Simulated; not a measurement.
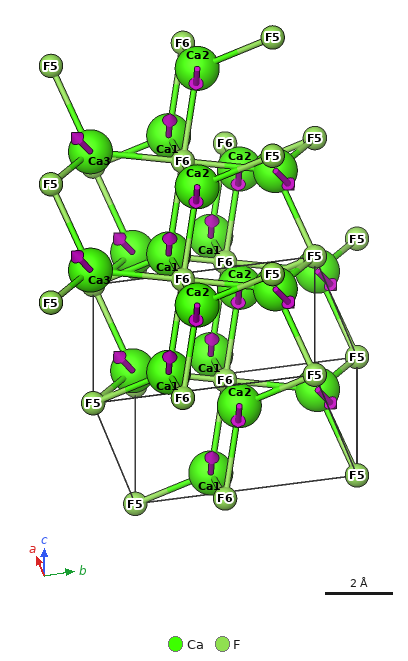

This is a relaxation of crystalline Ca₂F (built on the marcasite type) (coarse preliminary run). The starting structure is drawn; purple arrows show the displacements (the part carried along by the change of the cell is left out), 3 times their true length.

A ball-and-stick model of the cell of the calculation, repeated 2 × 1 × 2 with one cell outlined, seen from a free direction.

Case: marcasite type (Pnnm, No. 58).

Method: DFT r2SCAN, scalar-relativistic, plane waves, PAW. Settings: plane-wave cutoff 500 eV; k-point mesh 4 × 4 × 4; occupations gaussian; smearing width 0.1 eV; no spin polarisation; cell and atoms relaxed; force threshold 0.04 eV/Å; at most 70 steps.

### Which element moves most?

Calcium: up to 0.41 Å, against 0.00 Å for fluorine.

### Describe the change and its energy.

The largest moves relative to the cell, 0.41 Å, are those of Ca atoms. F stays in place. Cell: a 5.619 → 6.162 Å (+9.7 %), b 6.858 → 7.609 Å (+11.0 %), c 4.281 → 3.489 Å (−18.5 %). Volume −0.8 %. Near-neighbour distances that change, for instance: Ca–Ca 2.800 → 3.639 Å, Ca–Ca 4.281 → 3.489 Å, Ca–F 2.831 → 3.403 Å, Ca–F 2.847 → 2.413 Å. Among the angles between lasting bonds that change: Ca–F–Ca 82.5° → 87.4°, Ca–F–Ca 97.5° → 92.6°, F–Ca–F 97.5° → 92.6°. The space group stays Pnnm (No. 58). After 10 accepted moves (11 points after the start) the energy has fallen by 508 meV per atom. The largest force component goes from 2 to 0.027 eV/Å. The pressure goes from −1.15 to 0.12 GPa. The SCF was repeated once at an unchanged geometry on a basis and grid sized afresh for the cell, which shifted the energy by 0.2 meV per atom at most. Cost: 5 min on 1 thread of Arm Neoverse V1, with other jobs on the host, peak memory 0.79 GiB.

Limits of the set-up: without a dispersion correction the spacing of layers or molecules that only dispersion holds together is unreliable.
